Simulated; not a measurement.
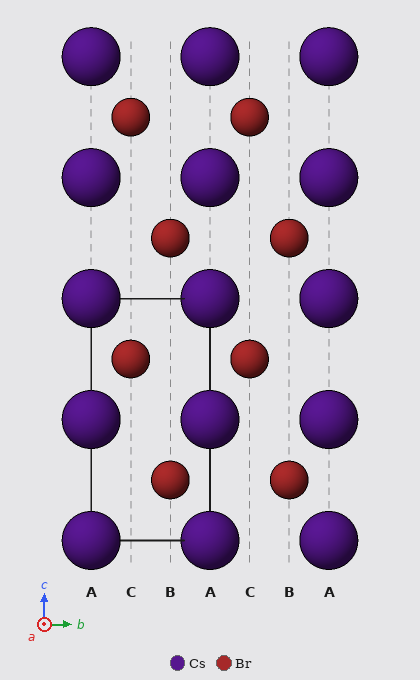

Projection along an edge of the hexagonal mesh, stacking direction c upwards. The dashed lines mark the three columns A (0, 0), B (1/3, 2/3) and C (2/3, 1/3). The sequence starts with the first layer at or above the cell's origin.

CsBr (space group P6_3/mmc, No. 194): the input geometry of an electronic-structure calculation (not necessarily at equilibrium); the starting structure was generated, so it need not be a known form of this composition.

Give the sequence of layers in one repeat, with element and column.

Cs(A) – Br(B) – Cs(A) – Br(C) (four layers in 8.88 Å).

How are the Br layers alone stacked?

Br layers alone: BC, the hexagonal close-packed type.

Which positions between or in the Br layers do the other atoms fill?

Cs: two octahedral sites, counted in one hexagonal cell.

The r2SCAN single point behind this (4 atoms in its input) took 5.2 s on 4 threads of Arm Neoverse N1. The host was shared, so the time is rough. The program was a development build.
